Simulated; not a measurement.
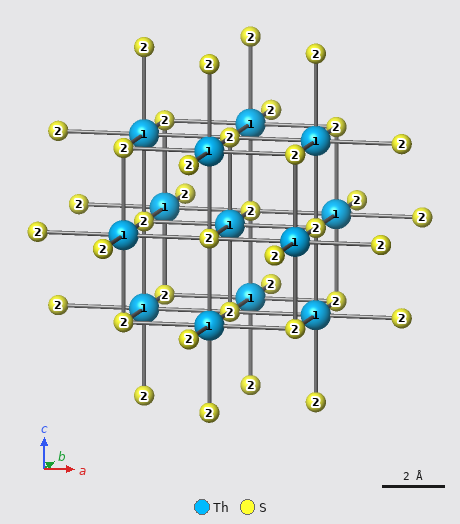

Reference structure: a crystal of ThS (built on the rocksalt type). A ball-and-stick model of the conventional cell (4 times the calculation's cell), seen slightly off an axis. Lengths and directions refer to the drawn axes.

Theory: DFT PBE, scalar-relativistic, plane waves, PAW. (plane-wave cutoff 420 eV; k-point mesh 10 × 10 × 10; occupations gaussian; smearing width 0.05 eV; no spin polarisation)

The variant: All lengths are scaled by −1.4 % (volume −4.0 %), the atoms keeping their fractional coordinates. No relaxation follows.

> Predict the response.

It costs 15.0 meV per atom. Pressure: 0.0 GPa before, 5.3 GPa after. All forces vanish by symmetry. Some distances before and after: S–Th 2.857 → 2.819 Å. The space group stays Fm-3m (No. 225).

The changed structure in the same view:

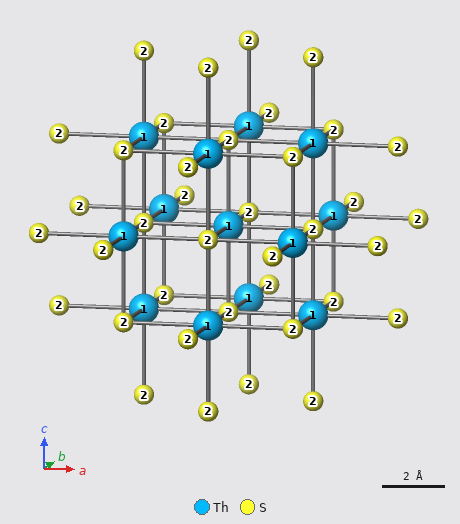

Two timed runs behind this (PBE single point; inputs of 2 atoms) took 1.8 s of wall time each, on 2 threads (processor not recorded). The program was a development build.
